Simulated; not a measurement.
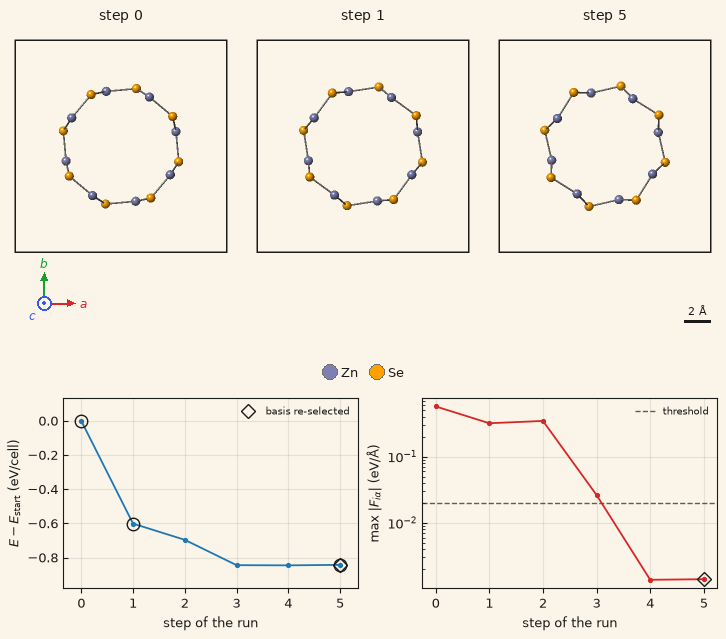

Frames of a relaxation of a wire of composition ZnSe, marked on the history of the run. A ball-and-stick model of the 2 repeat of the cell, with the vacuum cut short, seen along the c axis.

Case: (4,4) tube.

Method: DFT PBE, scalar-relativistic, plane waves, PAW. Settings: plane-wave cutoff 420 eV; k-point mesh 1 × 1 × 11; occupations gaussian; smearing width 0.05 eV; no spin polarisation; cell relaxed at fixed a, b, alpha, beta, gamma; force threshold 0.02 eV/Å; at most 45 steps.

What happens along the run?

Answer. The largest moves relative to the centre of the atoms, 0.20 Å, are those of Se atoms. By element the largest moves are Se 0.20 Å, Zn 0.14 Å. Along the periodic axis the drawn cell goes c 8.178 → 7.968 Å (−2.6 %). Among the contacts that change: Se–Zn 2.343 → 2.381 Å, Se–Zn 2.369 → 2.399 Å. Among the angles between lasting bonds that change: Zn–Se–Zn 113.4° → 106.2°, Se–Zn–Se 119.3° → 112.3°, Zn–Se–Zn 119.3° → 112.3°. Over 4 accepted moves (5 points after the start) the energy falls by 0.842 eV per cell of the calculation. The largest force component goes from 0.57 to 0.0014 eV/Å. The SCF was repeated once at an unchanged geometry on a basis and grid sized afresh for the cell, which shifted the energy by 2.9 meV per cell of the calculation at most. The run took 6.5 min on 4 threads of AMD EPYC (Zen 3) (shared host), peak memory 4 GiB. Energy changes below include the shifts from bases selected anew. From step 0 to 1: Se atoms move most (0.13 Å), energy −0.601 eV per cell of the calculation. From step 1 to 5: Zn atoms move most (0.11 Å), energy −0.241 eV per cell of the calculation.

| step | E − E(0), meV/atom | largest force component, eV/Å | note |
| --- | --- | --- | --- |
| 0 | 0.00 | 0.5711 |  |
| 1 | -37.57 | 0.3184 |  |
| 2 | -43.49 | 0.3448 |  |
| 3 | -52.76 | 0.0263 |  |
| 4 | -52.83 | 0.0014 |  |
| 5 | -52.65 | 0.0014 | same geometry, new basis |
